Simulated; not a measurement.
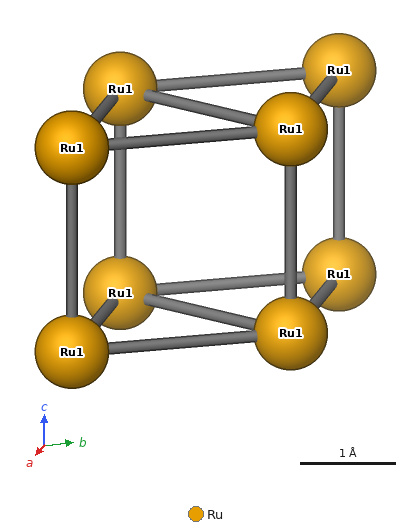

*The starting structure (ball-and-stick view of the cell of the calculation, seen slightly off an axis; atoms are numbered from 1 in the order of the input).*

Near neighbours in the crystal (not all of them lie inside the picture): Ru has 8 Ru at 2.22 to 2.42 Å.

# Ru: geometry relaxation

- system: Ru (1 atom in the cell)
- method: DFT, PBE, PAW with the program's default frozen-core files, scalar-relativistic, no spin polarisation

Its volume is 0.75 times that of the source entry. It belongs to a series of runs on one base structure; here: shape and atoms relaxed at 0.75 of the volume. Figures and captions count atoms from 1; the log counts them from 0 in places.

## Log
```
Engine: dft, x86_64-unknown-linux-gnu
Pseudopotentials: kind: paw
Pseudopotential: Ru, paw, valence charge 16, recommended cutoff 420 eV (normal), Ru.paw
Functional definition: PBE
  parameter kappa = 0.804
  parameter beta = 0.06672455060314922
  exchange = pbe_x(kappa = kappa, mu = beta*pi^2/3)
  correlation = pbe_c(beta = beta)
Crystal: 1 atoms, lattice volume = 11.281 Å³
Basis set: ecut = 420 eV, 217 PW (Γ), exchange–correlation on 36×36×30 points (8 copies of the dense FFT grid, shifted against one another)
Bands: 12, of which v1, the nominal top of the filled ones, is band 8 counted from 1 (7 counted from 0)
Symmetry: 24 space group operations
Space group: P6/mmm (ITA 191), of the structure as read, at distance tolerance 2.2e-5 Å
k-points: 264 of 4335
Non-local potential: Ru, projectors of the file, l = 0: 3, l = 1: 2, l = 2: 2, l = 3: 1
PAW form: soft (Blöchl's): semilocal exchange-correlation on the pseudo side does not see the compensation charge
PAW one-centre angular grid: Ru, 590 points (default); XC on 64 Gauss nodes
Initial density: superposition of atomic densities (neutral atoms: chi_scale 0, normalization atom), corrected by the library's trained network
Initial wavefunctions: pseudopotential atomic-orbital guess
Functional: x = pbe(κ = 0.804, μ = 0.2195149727645171), c = pbe(β = 0.06672455060314922)
SCF iter   1: F=—  HF=-5876.634431 eV  |F-HF|=—  |Δ(HF+E_count)|=         —  Δρ=2.66e-2  dr2=6.58e-2  ethr=1.77e-3  ⟨swp⟩=5.1  Hψ=18018  notcnv=0
preconditioner: auto → none  [metal: Δε(μ)=0.016 eV  Ē_g=13.585 eV  σ=0.050 eV  W_gap=0.08  n_scr=2 (ndim 8)  ℏωp=31.3 eV  f_vac=0.000  D(μ)=0.92/eV (n_scr^D=8)  sad-step TF]
SCF iter   2: F=—  HF=-5876.610607 eV  |F-HF|=—  |Δ(HF+E_count)|=   2.38e-2  Δρ=1.25e-2  dr2=1.58e-2  ethr=4.11e-4  ⟨swp⟩=2.0  Hψ=6224  notcnv=0  defer=14
SCF iter   3: F=—  HF=-5876.605602 eV  |F-HF|=—  |Δ(HF+E_count)|=   5.00e-3  Δρ=1.46e-3  dr2=8.59e-5  ethr=9.88e-5  ⟨swp⟩=2.3  Hψ=5589  notcnv=0  defer=15
SCF iter   4: F=—  HF=-5876.605755 eV  |F-HF|=—  |Δ(HF+E_count)|=   1.52e-4  Δρ=5.90e-4  dr2=3.03e-5  ethr=5.37e-7  ⟨swp⟩=2.0  Hψ=5263  notcnv=0  defer=15
SCF iter   5: F=—  HF=-5876.605747 eV  |F-HF|=—  |Δ(HF+E_count)|=   7.83e-6  Δρ=5.60e-5  dr2=1.71e-7  ethr=1.89e-7  ⟨swp⟩=2.7  Hψ=5010  notcnv=0  defer=15
SCF iter   6: F=-5876.605747 eV  HF=-5876.605747 eV  |F-HF|=1.51e-9  |Δ(HF+E_count)|=   9.59e-9  Δρ=1.42e-5  dr2=7.18e-9  ethr=6.25e-10  ⟨swp⟩=7.6  Hψ=17339  notcnv=0
SCF 1 converged in 6 iterations: F = -5876.605747 eV  dr2 = 7.18e-9
  greatest PAW one-centre occupation: 0.999 electrons in one spin orbital (limit 2), on the Ru atom at site 0 (counted from 0), in its partial waves of l = 0
relax step   1: F+E_penalty+E_count = -5876.60574680 eV  Δ(F+E_penalty+E_count) = +0.000e0 eV  max|allowed force component| = 0.000e0 eV/Å  Δτ_max = 0.0000 Å  P = +138.345 GPa  Ω = 11.281 Å³  fix = [volume]  reactions: volume +138.345 GPa  (6 SCF iters, dr2 threshold 1.00e-7 eV, accepted)
Initial density: handed on by an earlier stage of this run
Initial wavefunctions: those handed on with the density
iter 1 solved again at ethr=2.57e-7 eV; its pass at ethr=3.10e-3 eV (dr2=4.11e-5 eV) is discarded
SCF iter   1: F=—  HF=-5876.607891 eV  |F-HF|=—  |Δ(HF+E_count)|=         —  Δρ=9.34e-4  dr2=3.42e-5  ethr=2.57e-7  ⟨swp⟩=3.2  Hψ=23102  notcnv=0
preconditioner: auto → none  [metal: Δε(μ)=0.020 eV  Ē_g=13.603 eV  σ=0.050 eV  W_gap=0.10  n_scr=2 (ndim 8)  ℏωp=31.3 eV  f_vac=0.000  D(μ)=0.92/eV (n_scr^D=8)]
SCF iter   2: F=—  HF=-5876.607884 eV  |F-HF|=—  |Δ(HF+E_count)|=   6.56e-6  Δρ=4.17e-4  dr2=5.45e-6  ethr=2.13e-7  ⟨swp⟩=1.2  Hψ=3426  notcnv=0
SCF iter   3: F=—  HF=-5876.607883 eV  |F-HF|=—  |Δ(HF+E_count)|=   1.14e-6  Δρ=6.14e-5  dr2=2.98e-7  ethr=3.41e-8  ⟨swp⟩=2.4  Hψ=5077  notcnv=0
SCF iter   4: F=-5876.607883 eV  HF=-5876.607883 eV  |F-HF|=3.61e-9  |Δ(HF+E_count)|=   8.78e-8  Δρ=1.21e-5  dr2=2.72e-9  ethr=6.25e-10  ⟨swp⟩=7.7  Hψ=16607  notcnv=0
SCF 2 converged in 4 iterations: F = -5876.607883 eV  dr2 = 2.72e-9
relax step   2: F+E_penalty+E_count = -5876.60788308 eV  Δ(F+E_penalty+E_count) = -2.136e-3 eV  max|allowed force component| = 0.000e0 eV/Å  Δτ_max = 0.0000 Å  P = +138.159 GPa  Ω = 11.281 Å³  energy of the carried Pulay correction = +1.176e-5 eV  fix = [volume]  reactions: volume +138.159 GPa  (4 SCF iters, dr2 threshold 1.00e-7 eV, accepted)
iter 1 solved again at ethr=1.46e-8 eV; its pass at ethr=3.10e-3 eV (dr2=2.34e-6 eV) is discarded
SCF iter   1: F=—  HF=-5876.607973 eV  |F-HF|=—  |Δ(HF+E_count)|=         —  Δρ=2.10e-4  dr2=2.03e-6  ethr=1.46e-8  ⟨swp⟩=3.2  Hψ=22247  notcnv=0
preconditioner: auto → none  [metal: Δε(μ)=0.014 eV  Ē_g=13.607 eV  σ=0.050 eV  W_gap=0.07  n_scr=2 (ndim 8)  ℏωp=31.3 eV  f_vac=0.000  D(μ)=0.92/eV (n_scr^D=8)]
SCF iter   2: F=—  HF=-5876.607973 eV  |F-HF|=—  |Δ(HF+E_count)|=   1.49e-7  Δρ=9.53e-5  dr2=3.19e-7  ethr=1.27e-8  ⟨swp⟩=1.9  Hψ=3818  notcnv=0
SCF iter   3: F=-5876.607973 eV  HF=-5876.607973 eV  |F-HF|=6.40e-9  |Δ(HF+E_count)|=   4.31e-8  Δρ=1.23e-5  dr2=1.12e-8  ethr=6.25e-10  ⟨swp⟩=7.6  Hψ=16324  notcnv=0
SCF 3 converged in 3 iterations: F = -5876.607973 eV  dr2 = 1.12e-8
relax step   3: F+E_penalty+E_count = -5876.60797315 eV  Δ(F+E_penalty+E_count) = -9.008e-5 eV  max|allowed force component| = 0.000e0 eV/Å  Δτ_max = 0.0000 Å  P = +138.138 GPa  Ω = 11.281 Å³  energy of the carried Pulay correction = +1.487e-5 eV  fix = [volume]  reactions: volume +138.138 GPa  (3 SCF iters, dr2 threshold 1.00e-7 eV, accepted)
Initial wavefunctions: pseudopotential atomic-orbital guess (no wavefunctions were taken with the density)
iter 1 solved again at ethr=3.07e-8 eV; its pass at ethr=3.10e-3 eV (dr2=4.92e-6 eV) is discarded
SCF iter   1: F=—  HF=-5876.607957 eV  |F-HF|=—  |Δ(HF+E_count)|=         —  Δρ=3.25e-5  dr2=2.63e-8  ethr=3.07e-8  ⟨swp⟩=3.0  Hψ=27270  notcnv=0
preconditioner: auto → none  [metal: Δε(μ)=0.013 eV  Ē_g=13.607 eV  σ=0.050 eV  W_gap=0.07  n_scr=2 (ndim 8)  ℏωp=31.3 eV  f_vac=0.000  D(μ)=0.92/eV (n_scr^D=8)]
SCF iter   2: F=—  HF=-5876.607957 eV  |F-HF|=—  |Δ(HF+E_count)|=   5.13e-7  Δρ=1.25e-5  dr2=3.22e-9  ethr=1.64e-10  ⟨swp⟩=2.1  Hψ=5333  notcnv=0
SCF iter   3: F=—  HF=-5876.607957 eV  |F-HF|=—  |Δ(HF+E_count)|=  8.84e-10  Δρ=4.04e-6  dr2=3.17e-10  ethr=2.01e-11  ⟨swp⟩=2.2  Hψ=5083  notcnv=0
SCF iter   4: F=-5876.607957 eV  HF=-5876.607957 eV  |F-HF|=1.55e-11  |Δ(HF+E_count)|=  3.10e-10  Δρ=6.03e-7  dr2=6.18e-12  ethr=1.00e-12  ⟨swp⟩=6.0  Hψ=13777  notcnv=0
SCF 4 converged in 4 iterations: F = -5876.607957 eV  dr2 = 6.18e-12
relax step   4: F+E_penalty+E_count = -5876.60795709 eV  Δ(F+E_penalty+E_count) = +1.607e-5 eV  max|allowed force component| = 0.000e0 eV/Å  Δτ_max = 0.0000 Å  P = +138.139 GPa  Ω = 11.281 Å³  fix = [volume]  reactions: volume +138.139 GPa  stress off target by 1.37e-1 GPa on what of the cell is left free  SCF on the basis re-selected at this cell (its energy is not comparable with the rows above)  (4 SCF iters)
```

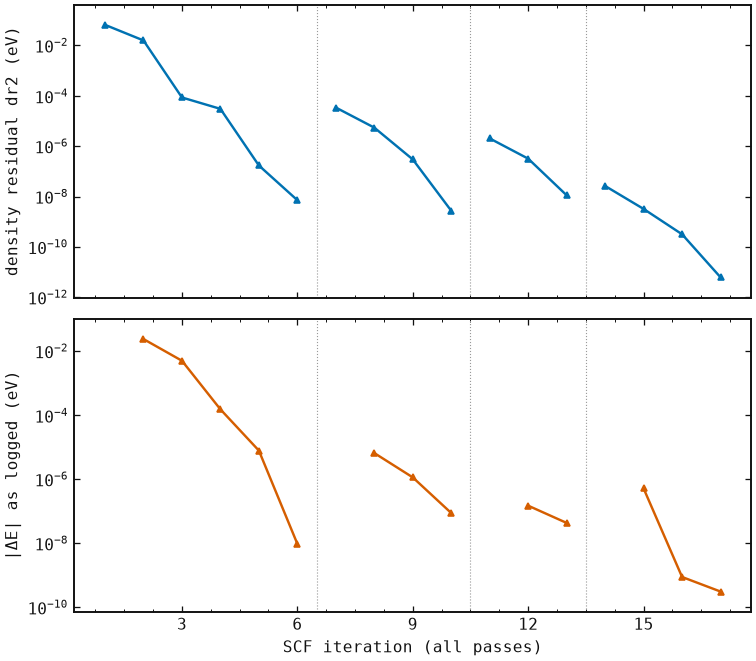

*Convergence of the self-consistent field: density residual dr2 and size of the energy change against the SCF iteration. The dotted lines part the SCF passes of the relaxation: geometry steps, rejected trials and re-solves on a re-selected basis.*

The passes take 6, 4, 3 and 4 iterations.

```
basis re-selected at this cell: Δ(F+E_penalty+E_count) = +1.607e-5 eV, ΔP = +0.001 GPa vs the last step (what re-selecting the basis moved, of the pressure what is left beyond the Pulay correction that the steps carried, after the strain that the cell walked since its last selection, with what the two solves' SCF thresholds leave and, on support functions, any second-order correction that the steps lacked; it is no measure of the basis error at this ecutwfc). This SCF's stress stands 1.37e-1 GPa from its target on what of the cell is left free (relax.cell.stress_tol is 1.50e-1 GPa) and its largest allowed force component is 0.00e0 eV/Å (relax.f_tol is 5.00e-3 eV/Å): within both
SCF converged after 4 iterations
Free energy (F): -5876.607957 eV
Harris-Foulkes:  -5876.607957 eV  (|F-HF|=1.55e-11)
Internal energy: -5876.600246 eV  (E = F + TS)
E sigma→0 (E₀):  -5876.604101 eV
Entropy (-TS):   -0.007711 eV (-7.711 meV/atom)
Fermi energy:    29.494615 eV
--- Per-component energies (eV) ---
  E_band       = 32.156342
  E_kinetic    = 529.728880
  E_local      = -1115.620336  (includes V_loc(G=0)·N_el)
  E_nonlocal   = 348.285882
  E_hartree    = 369.884178
  E_xc         = -194.497294
  E_vxc        = -244.584881  (∫ρ·V_xc dr)
  E_paw        = -3463.345732  (= ΣΔE_a)
  E_vpaw       = -225.421318  (= ΣTr[D̂ρ^β])
  E_aug_tail   = -0.000186  (compensation charges beyond the density's cutoff)
  E_ewald      = -2351.035638
  E_smearing   = -0.007711  (= −TS)
  E_closure    = -0.000000  (closes the sum)
  Σ components = -5876.607957   (vs F -5876.607957, Δ=0.00e0)
--- Forces (eV/Å), atoms counted from 1 ---
  atom   1  Ru    -0.00000000    -0.00000000     0.00000000
  max |Σ_I F_I| component: 6.57e-32 eV/Å
--- Stress (GPa, compression-positive) ---
      138.207784       0.000000       0.000000
        0.000000     138.207784       0.000000
        0.000000       0.000000     138.001578
  P = ⅓ Tr σ = 138.1390 GPa (1381.390 kbar)
--- Band table (eV; the first three rows and the last of 264) ---
  k-point 0: bands = ["-44.2139", "-12.9313", "-12.9313", "-12.7639", "20.4957", "21.5865", "25.9643", "25.9643", "32.4368", "32.4368", "44.0248", "48.7825"]
  k-point 1: bands = ["-44.1945", "-12.9198", "-12.9198", "-12.8998", "20.6459", "21.8695", "26.0060", "26.0060", "32.1890", "32.1890", "44.1345", "47.9110"]
  k-point 2: bands = ["-44.1393", "-13.2760", "-12.8869", "-12.8869", "21.0065", "22.7516", "26.1259", "26.1259", "31.5318", "31.5318", "44.4576", "46.0189"]
  k-point 263: bands = ["-43.2989", "-15.0746", "-14.2473", "-13.9921", "21.9622", "22.8264", "26.7982", "28.0775", "33.9136", "43.0691", "46.2268", "46.6330"]
--- Relaxed structure (3 steps of the walk, 3 accepted, 1 SCFs on fresh bases) ---
  F+E_penalty+E_count = -5876.60795709 eV   max|allowed force component| = 0.000e0 eV/Å   (the final SCF, on the basis selected at the relaxed cell)
  cell:  # Å, volume = 11.2805 Å³
    - [2.4119490111333906, 2.87722945177316e-11, 0.0]
    - [-1.205974505591613, 2.088809116259886, 0.0]
    - [0.0, 0.0, 2.2390415439910796]
  atoms:
    - { symbol: Ru, position: [0.0, 0.0, 0.0] }
```

## File rho_z.tsv
```
# z_ang	rho[e/angstrom^3]
# format = dft-planar-average/11
# lattice	2.411949011	0.000000000	0.000000000
# lattice	-1.205974506	2.088809116	0.000000000
# lattice	0.000000000	0.000000000	2.239041544
# sites	1
# site	44	0.000000000	0.000000000	0.000000000
0.000000	2.807084e0
0.149269	2.657446e0
0.298539	2.241387e0
0.447808	1.665136e0
0.597078	1.099750e0
0.746347	6.911575e-1
0.895617	4.785990e-1
1.044886	4.007922e-1
1.194155	4.007922e-1
1.343425	4.785990e-1
1.492694	6.911575e-1
1.641964	1.099750e0
1.791233	1.665136e0
1.940503	2.241387e0
2.089772	2.657446e0
```

## Trajectory as extended XYZ (Å, eV, eV/Å), 4 frames, from step=1 to step=4
```
1
Lattice="2.4199 0.0000 0.0000 -1.2100 2.0957 0.0000 0.0000 0.0000 2.2243" Properties=species:S:1:pos:R:3:forces:R:3 step=1 energy=-5876.60575 pressure_GPa=138.34
Ru    0.0000    0.0000    0.0000    0.0000   0.0000   0.0000
1
Lattice="2.4136 0.0000 0.0000 -1.2068 2.0903 0.0000 0.0000 0.0000 2.2360" Properties=species:S:1:pos:R:3:forces:R:3 step=2 energy=-5876.60788 pressure_GPa=138.16
Ru    0.0000    0.0000    0.0000    0.0000   0.0000   0.0000
1
Lattice="2.4119 0.0000 0.0000 -1.2060 2.0888 0.0000 0.0000 0.0000 2.2390" Properties=species:S:1:pos:R:3:forces:R:3 step=3 energy=-5876.60797 pressure_GPa=138.14
Ru    0.0000    0.0000    0.0000    0.0000   0.0000   0.0000
1
Lattice="2.4119 0.0000 0.0000 -1.2060 2.0888 0.0000 0.0000 0.0000 2.2390" Properties=species:S:1:pos:R:3:forces:R:3 step=4 energy=-5876.60796 pressure_GPa=138.14
Ru    0.0000    0.0000    0.0000    0.0000   0.0000   0.0000
```

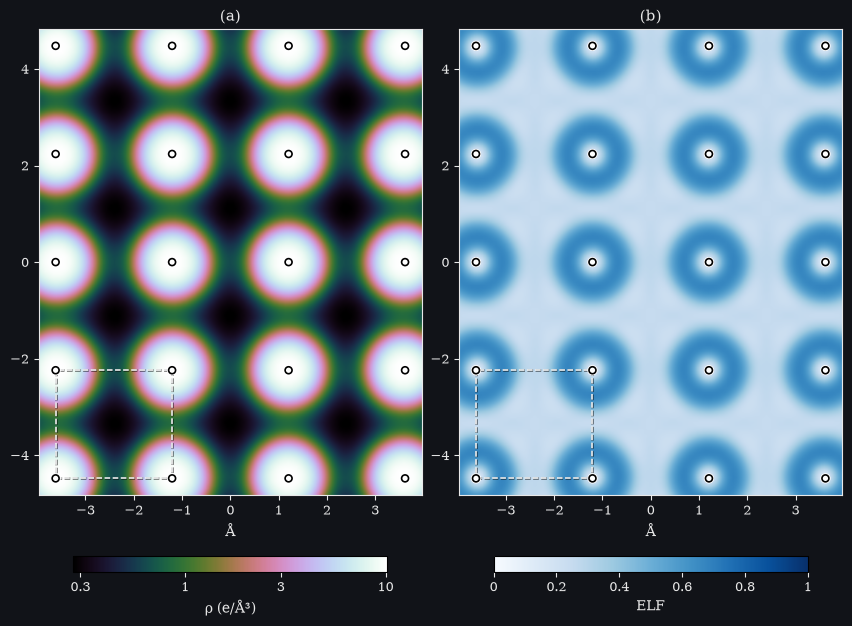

*(a) valence pseudo-density; (b) electron localisation function on the (010) plane of the conventional cell. Circles mark the nuclei in the plane (Ru).*

Atoms in the plane: Ru. Ru–Ru (2.24 Å): the density is about 0.86 e/Å³ at the midpoint; the ELF is about 0.25 at the midpoint; no localised pair between them. Ru–Ru (2.41 Å): ρ is about 0.64 e/Å³ halfway; the ELF is about 0.30 at the midpoint (no localised pair between them). Away from the nuclei the density in this plane falls to 0.28 e/Å³ at its lowest. The strong features right at Ru lie inside the PAW spheres (semicore, d or f shells) and say nothing about bonding. The fields are those of the smooth PAW valence density.

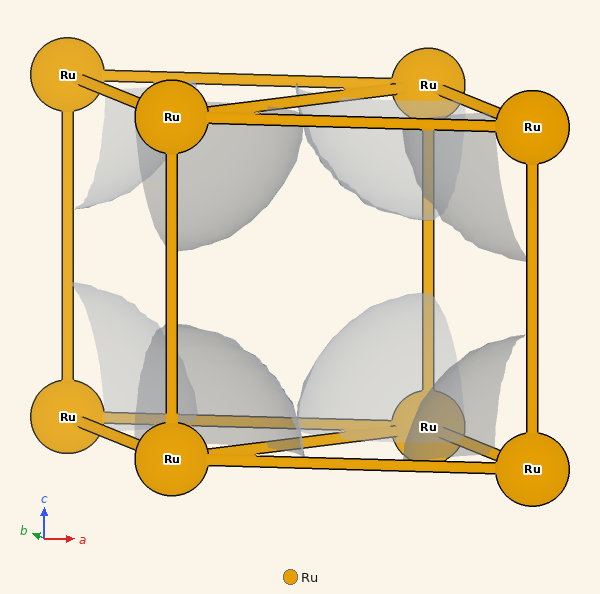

*Isosurface of the valence electron density at 1.5 e/Å³ (grey), seen slightly off an axis. Sticks mark near contacts. The outline is the cell set on symmetry axes.*

At this value the density breaks into separate islands; it holds about 70 % of the electrons treated as valence (semicore included). It is pinched off along the Ru–Ru (2.24 Å) and Ru–Ru (2.41 Å) contacts. On the grid the lowest density along these lines, outside the cores, is 0.86 e/Å³ (Ru–Ru, 2.24 Å) and 0.64 e/Å³ (Ru–Ru, 2.41 Å).

This output came from the following input.

## Input file
```yaml
crystal:
  lattice:
    - [2.4199310031, 0.0, 0.0]
    - [-1.2099655016, 2.0957217241, 0.0]
    - [0.0, 0.0, 2.2242952254]
  atoms:
    - { symbol: Ru, position: [0.0, 0.0, 0.0] }
kpoints:
  mp_grid: { grid: [17, 17, 15] }
scf:
  occupations: { method: fermi_dirac, width: 0.05 }
hamiltonian:
  xc: pbe
  pseudopotentials: { kind: paw }
output:
  forces: true
  stress: true
  write_density: true
  write_potential: true
  elf: true
  volumetric_format: npy
relax:
  f_tol: 0.005
  max_steps: 30
  cell: { stress_tol: 0.15, fix: [volume] }
```

Launched with:
```bash
dft run input.yaml --threads 1 --pin off --max-ram 2048MiB --backend cpu --events-out ev --progress --plain --runs-dir out
```

## Key numbers

| quantity | value |
| --- | --- |
| outcome | converged |
| space group (tolerance 0.01 Å) | P6/mmm (191) |
| electrons treated | 16 |
| free energy | −5876.6080 eV |
| Fermi energy | 29.495 eV |
| pressure | 138.14 GPa |
| final volume | 11.28 Å³ |
| largest force (length of the vector) at the end | under 0.001 eV/Å |
| final cell | a = 2.412 Å, b = 2.412 Å, c = 2.239 Å, α = 90.00°, β = 90.00°, γ = 120.00° |
| hardware | 1 thread of Intel Xeon (Granite Rapids), 64 GiB of memory available, shared host |
| wall time | 4.1 s |
| peak memory | 0.37 GiB |

## Remarks

The cell is under a pressure of 138 GPa at this level, so it is not at its equilibrium volume.
